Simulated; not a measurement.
# ThSiO$_{4}$: what the fields show

The calculation's input:

```
crystal:
  lattice:
    - [6.4972, 0.0, 0.0]
    - [0.0, 6.9659, 0.0]
    - [-4.7356699478, 0.0, 6.5439579373]
  atoms:
    - { symbol: Th, position: [0.6836151711, 0.6543268867, 0.7825190332] }
    - { symbol: Th, position: [0.3163848289, 0.1543268867, 0.7174809668] }
    - { symbol: Th, position: [0.3163848289, 0.3456731133, 0.2174809668] }
    - { symbol: Th, position: [0.6836151711, 0.8456731133, 0.2825190332] }
    - { symbol: Si, position: [0.1894915012, 0.6628844663, 0.8019246198] }
    - { symbol: Si, position: [0.8105084988, 0.1628844663, 0.6980753802] }
    - { symbol: Si, position: [0.8105084988, 0.3371155337, 0.1980753802] }
    - { symbol: Si, position: [0.1894915012, 0.8371155337, 0.3019246198] }
    - { symbol: O, position: [0.6062620596, 0.3405094787, 0.6108171062] }
    - { symbol: O, position: [0.3937379404, 0.8405094787, 0.8891828938] }
    - { symbol: O, position: [0.3937379404, 0.6594905213, 0.3891828938] }
    - { symbol: O, position: [0.6062620596, 0.1594905213, 0.1108171062] }
    - { symbol: O, position: [0.8956322979, 0.7856995135, 0.1188804201] }
    - { symbol: O, position: [0.1043677021, 0.2856995135, 0.3811195799] }
    - { symbol: O, position: [0.1043677021, 0.2143004865, 0.8811195799] }
    - { symbol: O, position: [0.8956322979, 0.7143004865, 0.6188804201] }
    - { symbol: O, position: [0.845563455, 0.3930879407, 0.0191120881] }
    - { symbol: O, position: [0.154436545, 0.8930879407, 0.4808879119] }
    - { symbol: O, position: [0.154436545, 0.6069120593, 0.9808879119] }
    - { symbol: O, position: [0.845563455, 0.1069120593, 0.5191120881] }
    - { symbol: O, position: [0.6771325784, 0.997505702, 0.7498355126] }
    - { symbol: O, position: [0.3228674216, 0.497505702, 0.7501644874] }
    - { symbol: O, position: [0.3228674216, 0.002494298, 0.2501644874] }
    - { symbol: O, position: [0.6771325784, 0.502494298, 0.2498355126] }
kpoints:
  mp_grid: { grid: [4, 3, 3] }
scf:
  occupations: { method: fermi_dirac, width: 0.02 }
hamiltonian:
  xc: r2scan
  pseudopotentials: { kind: paw }
output:
  forces: true
  stress: true
  populations: true
  efg: { quadrupole_moments_barn: { O: -0.02558 }, contact_densities: true }
  write_density: true
  write_potential: true
  elf: true
  volumetric_format: npy
```

Command:

```sh
dft run input.yaml --threads 1 --pin off --max-ram 3072MiB --backend cpu --events-out ev --progress --plain --runs-dir out
```

Below, planes, directions and counts refer to the conventional cell (a = 6.50 Å, b = 6.97 Å, c = 8.08 Å, α = 90.00°, β = 125.89°, γ = 90.00°).

Space group P2₁/c; not relaxed (largest force 0.5 eV/Å).

Method: DFT, r2SCAN, plane-wave PAW, default files, scalar-relativistic.

Core electrons are frozen (PAW), and the valence fields are smoothed inside the atomic spheres.

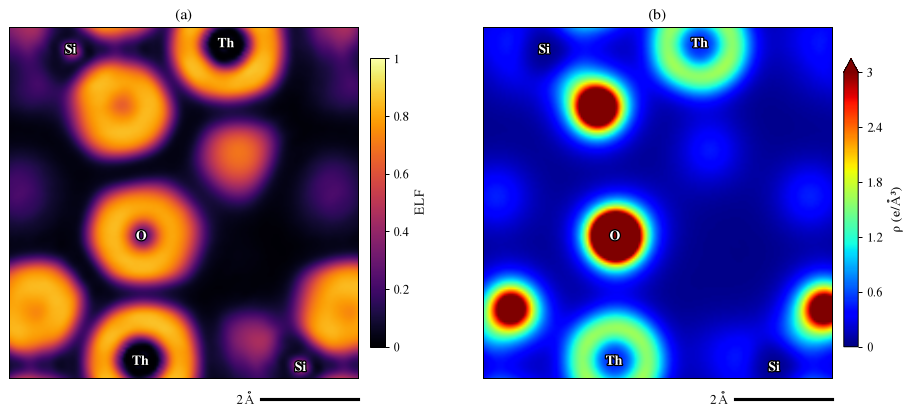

Figure 1. (a) ELF; (b) valence pseudo-density on the (010) plane of the conventional cell.

### What do the fields say about this system?

The plane passes through Th, Si and O nuclei.
Atoms just off the plane (O, 0.3 Å away) can leave unmarked features too.
Th–O (2.57 Å): ρ at the midpoint is about 0.37 e/Å³, with its minimum of 0.33 e/Å³ about 1.4 Å from Th; the ELF is about 0.25 at the midpoint: no localised pair shows between them.
Between the atoms the lowest density in this plane is 0.02 e/Å³.
The features right at Th lie inside the PAW spheres, where the map follows smoothed inner orbitals and isn't to be read closely.

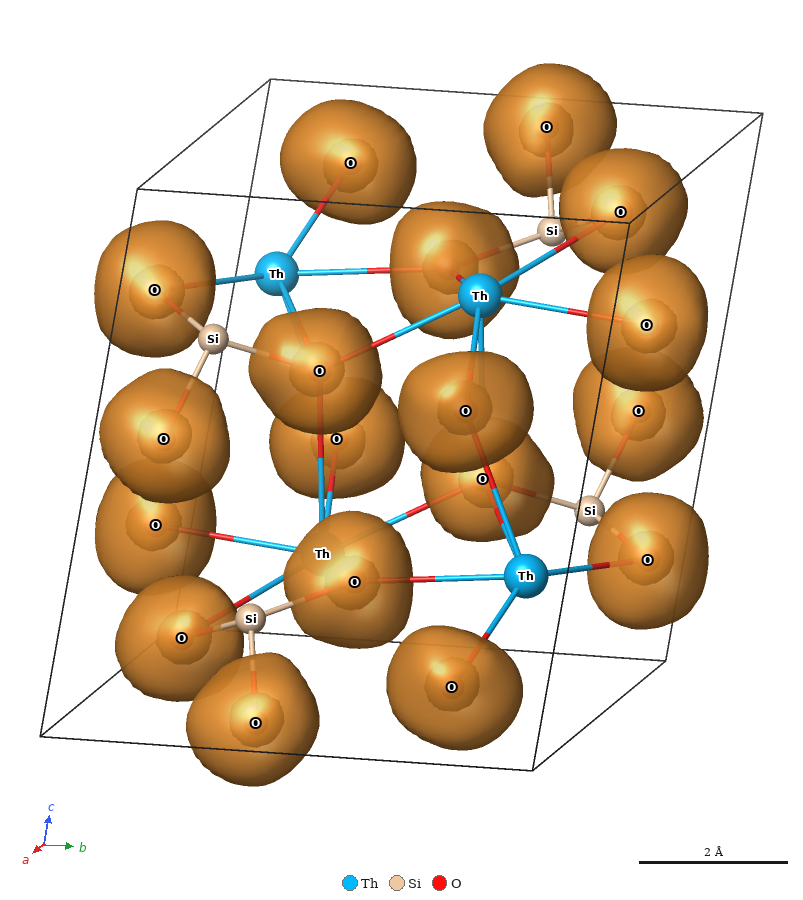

Figure 2. Isosurface of the electron localisation function at 0.7 (orange), seen slightly off an axis. Only the valence region is drawn (cores and ρ < 0.01 e/Å³ removed). Sticks mark near contacts.

### What do the ELF domains correspond to?

The ELF exceeds this value in 16 regions on O in which the atom's valence shell and bonds are merged, counted in one cell of 24 atoms. Any copies at cell faces, edges or corners count once. Profiles from the grid: Si–O (1.63 Å): the ELF peaks at about 0.85 between the atoms, as expected for a shared but strongly polarised pair. Th–O (2.39 Å): the ELF is about 0.30 at the midpoint; no shared electron pair shows on this line.

### Does the calculation make it a metal, or give it a gap?

It is gapped, with a Kohn–Sham gap of 5.5 eV on the k-point mesh, an upper bound to the gap of this method.

A run of the calculation behind this (24 atoms in its input) took 1.8 min of wall time on one thread of Arm Neoverse V2. The host was shared, so the time is rough. The program was a development build.
